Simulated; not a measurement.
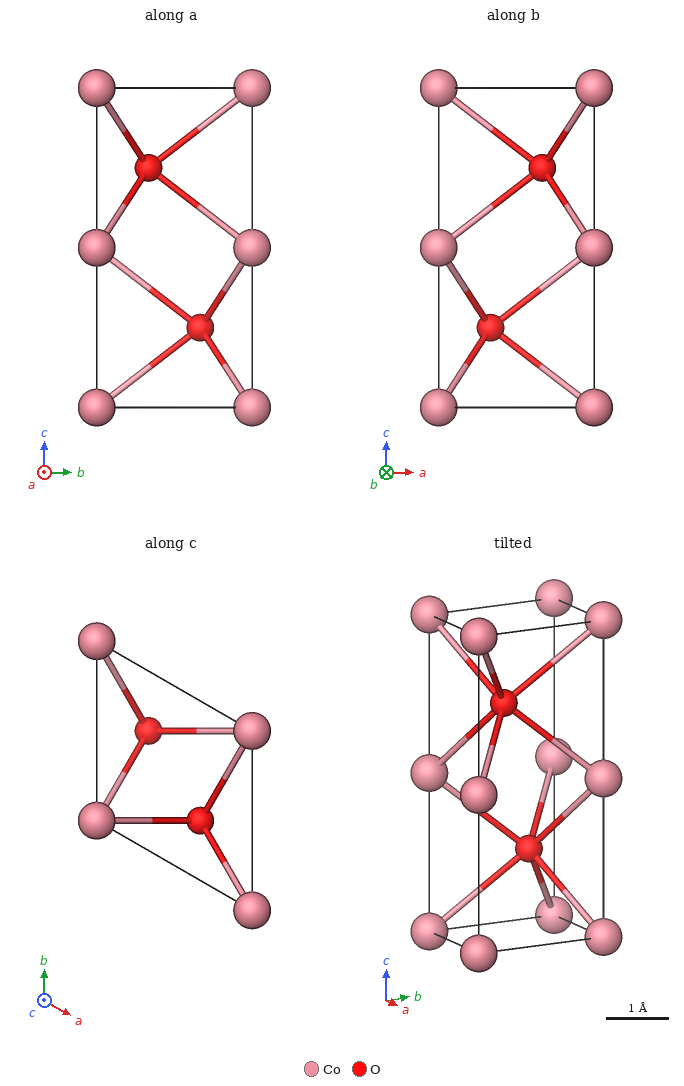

We look at a ball-and-stick model of the crystal along the a axis, along the b axis, along the c axis and slightly off an axis. The edges of the conventional unit cell are marked.

Lattice parameters: a = 2.9132 Å, b = 2.9132 Å, c = 5.1867 Å, α = 90.000°, β = 90.000°, γ = 120.000°.

Q: Write the structure as a CIF in P1 with every atom of the cell.

A:
```cif
data_structure
_symmetry_space_group_name_H-M 'P 1'
_symmetry_Int_Tables_number 1
_cell_length_a 2.9132
_cell_length_b 2.9132
_cell_length_c 5.1867
_cell_angle_alpha 90.000
_cell_angle_beta 90.000
_cell_angle_gamma 120.000
_cell_volume 38.12
loop_
_atom_site_label
_atom_site_type_symbol
_atom_site_fract_x
_atom_site_fract_y
_atom_site_fract_z
_atom_site_occupancy
Co1 Co 0.0000 0.0000 0.0000 1
Co2 Co 0.0000 0.0000 0.5000 1
O1 O 0.3333 0.6667 0.2500 1
O2 O 0.6667 0.3333 0.7500 1
```

The cell started as a structure type filled with these elements by a generator (whether the compound takes this form wasn't checked). Earlier steps of the study, as a rule a relaxation of our own, may have changed the cell and positions, so they can lie some per cent off the listed ones. A calculation with the program used it as input.

At this level of theory the run's own cell isn't at rest (stretched, at -17 GPa), so its distances can differ from those at equilibrium, the more so the softer the solid.

Cost: the PBE single point behind this (4 atoms in its input) took 2.5 s (wall time) on 2 threads of Arm Neoverse V2, with a peak memory of 0.36 GiB. Command: `dft run input.yaml --threads 2 --pin off --max-ram 2662MiB --backend cpu --events-out ev --progress --plain --runs-dir out`. The host was shared, so the time is rough. The program was a development build.
